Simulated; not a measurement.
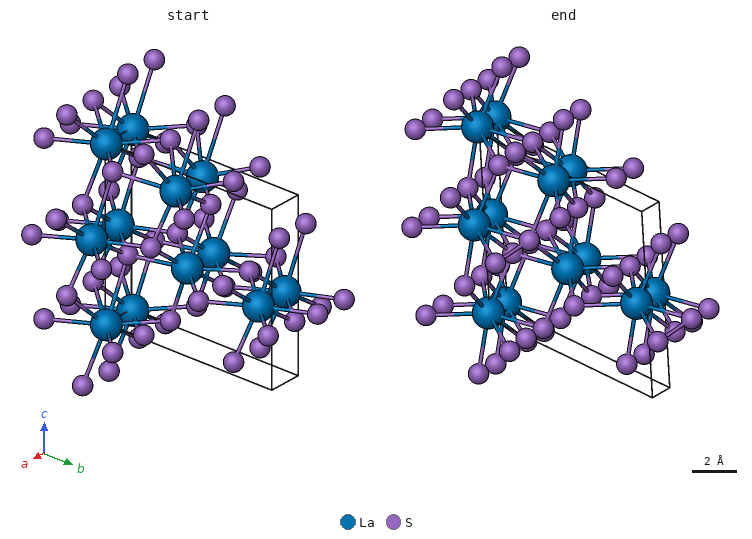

The structure of a crystal of LaS$_{2}$ (built on the fluorite type) (coarse preliminary run) before (left) and after (right) a relaxation, at one scale.

The picture is a ball-and-stick view of the cell of the calculation, reduced to other axes, repeated 2 × 1 × 1 with one cell outlined, seen slightly off an axis. Lengths and directions refer to the drawn axes.

Case: atoms moved at random (sigma 0.15 Å), then relaxed.

Level of theory: DFT PBE, scalar-relativistic, plane waves, PAW. (plane-wave cutoff 420 eV; k-point mesh 4 × 4 × 4; occupations gaussian; smearing width 0.05 eV; no spin polarisation; cell and atoms relaxed; force threshold 0.02 eV/Å; at most 80 steps)

Question: Describe what moved and what it gained.

Answer: Over 10 accepted moves (11 points after the start) the energy falls by 448 meV per atom. The largest force component goes from 1.9 to 0.012 eV/Å. Pressure: 2.90 GPa at the start and 0.00 GPa at the end. At 1 point the geometry stayed and the basis and grid were re-selected for the new cell (energy shift of 0.1 meV per atom at most each time). The atom that moves furthest relative to the cell is an S atom (0.63 Å roughly along [2 −1 −1]). By element the largest moves are S 0.63 Å, La 0.59 Å. The drawn cell changes as follows: a 4.835 → 4.775 Å (−1.2 %), b 8.375 → 8.504 Å (+1.5 %), c 8.375 → 8.674 Å (+3.6 %), α 109.5° → 115.2°, β 90.0° → 85.3°, γ 90.0° → 82.7°; the volume changes by −2.3 %. Among the contacts that change: S–S 3.533 → 2.145 Å, S–S 2.956 → 2.145 Å, La–S 3.493 → 2.910 Å, La–S 2.643 → 3.207 Å. Among the angles between lasting bonds that change: La–S–La 98.2° → 139.7°, La–S–La 94.3° → 123.2°, La–S–La 113.8° → 139.7°. The space group (tolerance 0.01 Å) goes from P1 (No. 1) to C2/m (No. 12). The run took 13 min on 2 threads of Arm Neoverse V1 (shared host), peak memory 0.89 GiB.
